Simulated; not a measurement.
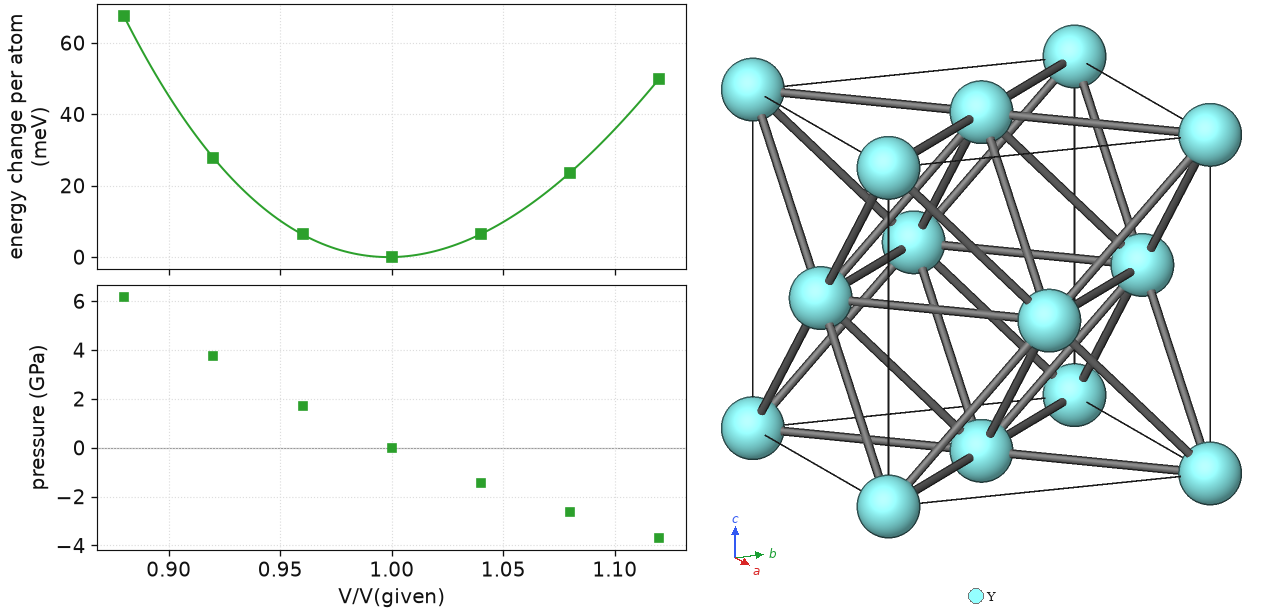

The figure shows the energy change per atom and pressure against V/V(given) for Y, space group Fm-3m (No. 225). The conventional cell is drawn beside the plot.

Starting cell:
```xyz
1
Lattice="0.0000 2.5313 2.5313 2.5313 0.0000 2.5313 2.5313 2.5313 0.0000" Properties=species:S:1:pos:R:3 pbc="T T T"
Y     0.0000    0.0000    0.0000
```

Computed with an electronic-structure code: plane-wave DFT, scalar-relativistic PAW made under PBE with cores redone for the functional, no dispersion; the given relaxed cell is scaled uniformly, energy at zero smearing counts from the unscaled cell, pressure at the given Fermi-Dirac smearing is positive in compression. Level: PBE, spin-polarised. The state reached is without moments.

| setting | value |
| --- | --- |
| wave cutoff | 420 eV |
| smearing width | 0.05 eV |
| k mesh | 18×18×18 |

V(given) is 32.44 Å³/atom.

### Give the fitted equation-of-state parameters.

A third-order Birch–Murnaghan fit gives V0 = 32.40 Å³/atom, B0 = 39.6 GPa and B′ = 3.3.

### Read off the course of the pressure.

It falls from 6.17 GPa at V/V(given) 0.88 to −3.68 GPa at 1.12, and changes sign near 1.00.

Run times: 7 timed runs behind this (PBE equation of state) needed 2.1 to 4.7 s of wall time each (median 2.8 s), on 2 threads of Arm Neoverse V2. Launch command: `dft run input.yaml --threads 2 --pin off --max-ram 6144MiB --backend cpu --events-out ev --progress --plain --runs-dir out`. The hosts were shared, and the program was a development build.
